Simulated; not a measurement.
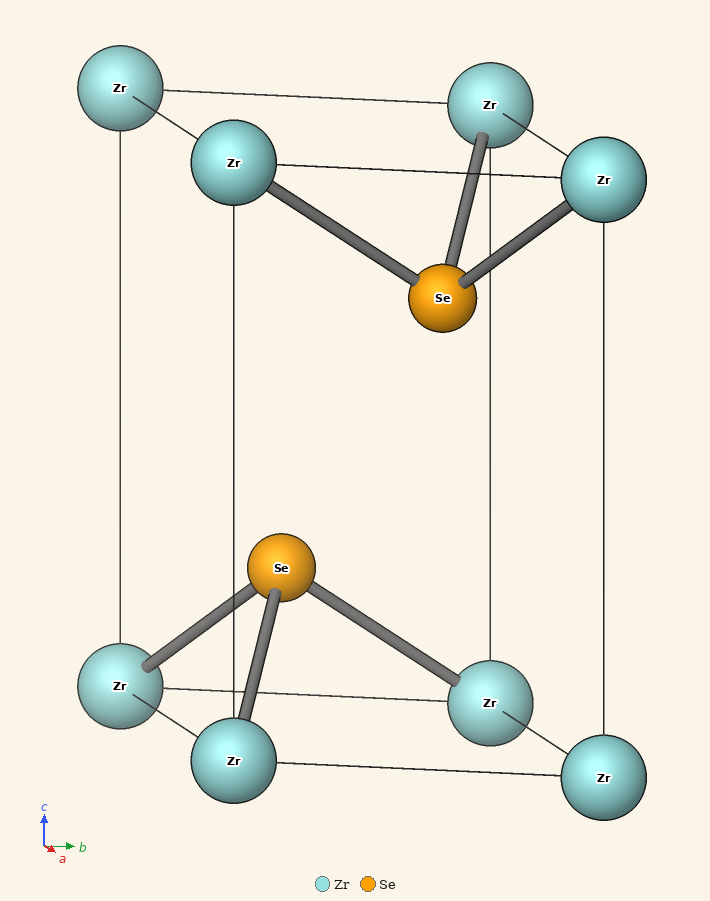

Figure: ball-and-stick view slightly off an axis. One simulation cell is framed, with atoms on its boundary repeated.

```
CELL_PARAMETERS angstrom
1.92798 3.33935 0.00000
-1.92798 3.33935 0.00000
0.00000 0.00000 6.21414
ATOMIC_POSITIONS crystal
Zr 0.00000 0.00000 0.00000
Se 0.33333 0.33333 0.24920
Se 0.66667 0.66667 0.75080
```

Level of theory and settings: unnamed code, DFT, PAW plane waves, PBE, plane waves up to 420 eV, k-point mesh 10×10×6, Fermi-Dirac smearing of 0.1 eV, no spin polarisation.

Give the Bader charge of each element.

Zr +1.92 e; Se -0.96 e.

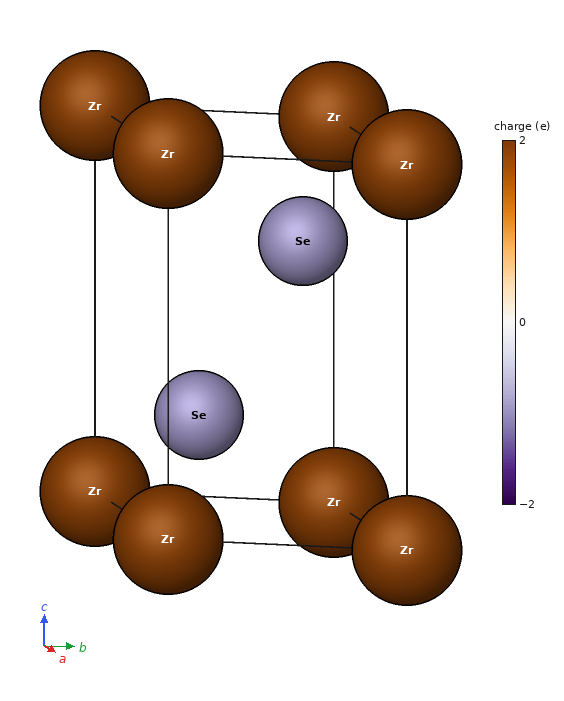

The atoms coloured by those charges.

The structure is a generated cell, made by putting these elements into a known structure type (the compound may or may not exist in this form); no relaxation was done. The program was used for an electronic-structure calculation on it.

Run time: the run behind this (3 atoms in its input) took 32 s on one thread (processor not recorded). The program was a development build.
